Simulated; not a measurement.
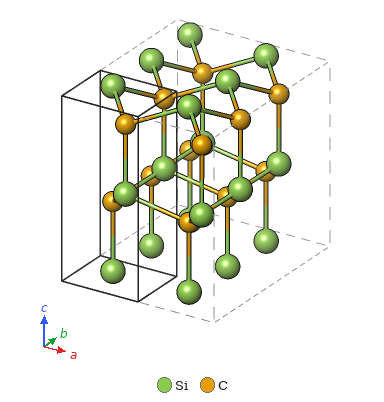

View slightly off an axis, drawn as a ball-and-stick model. A 2×3×1 array of cells is drawn; the unit cell has the solid edges.

SiC, a = 3.12 Å, b = 3.09 Å, c = 5.05 Å, α = 90.00°, β = 90.00°, γ = 120.37°.

Method used: DFT, PBE, plane waves, PAW. It ran with an energy cutoff of 420 eV, 12×12×6 k-mesh, Fermi-Dirac smearing of 0.02 eV, no spin polarisation.

What does the calculation say: metal or gapped?

A semiconductor at this level, with a gap of 2.30 eV, indirect; the smallest direct gap is 3.82 eV.

Give the pressure and its sign.

The computed pressure is 0.2 GPa (compressed: it would expand). The stress isn't hydrostatic: its largest component is 3.9 GPa in size.

The structure was taken from a structure type filled with these elements by a generator (whether the compound takes this form wasn't checked). The cell was then strained or its atoms displaced on purpose. The program was used for an electronic-structure calculation on it.

Cost: the PBE single point behind this (4 atoms in its input) took 11 s on 2 threads of Arm Neoverse N1. Command: `dft run input.yaml --threads 2 --pin off --max-ram 2211MiB --backend cpu --events-out ev --progress --plain --runs-dir out`. The host was shared, so the time is rough. The program was a development build.
